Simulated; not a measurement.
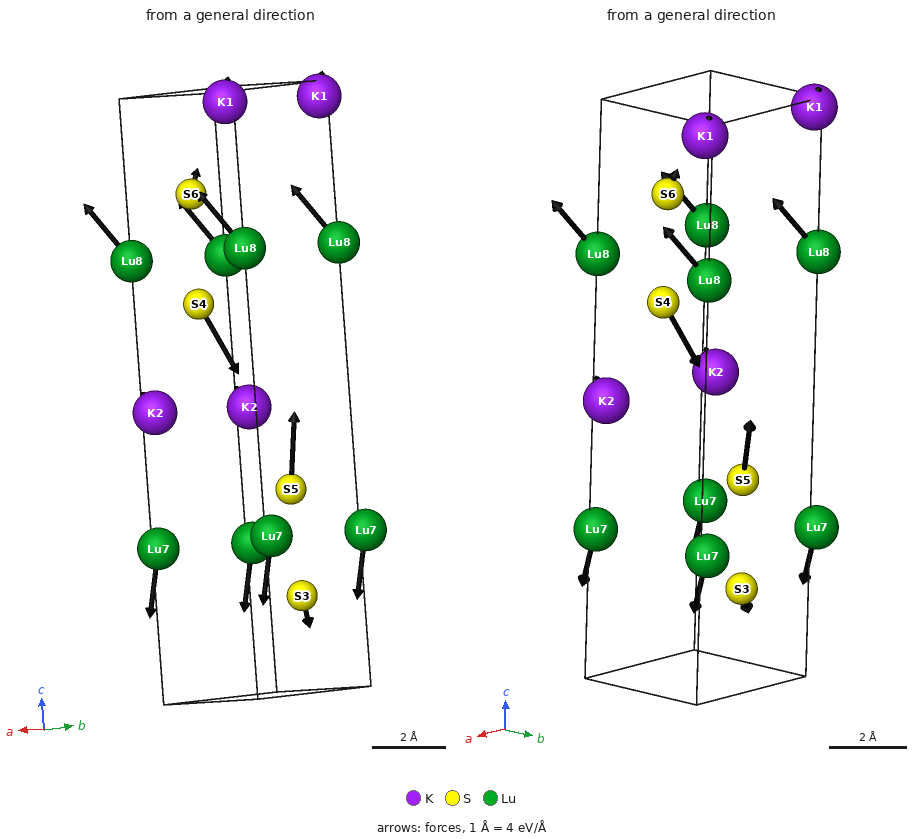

Spheres-only representation of a periodic structure, projected from two general directions. The box is the simulation cell; atoms on or close to its faces, edges and corners are drawn wherever they repeat. The arrows are the computed forces on the atoms.

System: KLuS$_{2}$. Level of theory and settings: DFT, PAW plane waves, r2SCAN, plane-wave cutoff 500 eV, a 6×6×1 k-point grid, Gaussian smearing of 0.05 eV, no spin polarisation.

**Could this be the end point of a relaxation?**

No. The atoms still feel forces of up to about 7.4 eV/Å, far above a usual threshold of 0.01 to 0.03 eV/Å.

**Find the atom with the largest force.**

S4 and S5, about 7.4 eV/Å.

The geometry is that of a generated cell, made by putting these elements into a known structure type (the compound may or may not exist in this form), with the atoms shaken, without relaxation. It went into a calculation with the program.

The run behind this (8 atoms in its input) needed 2.1 min of wall time on one thread (processor not recorded). The program was a development build.
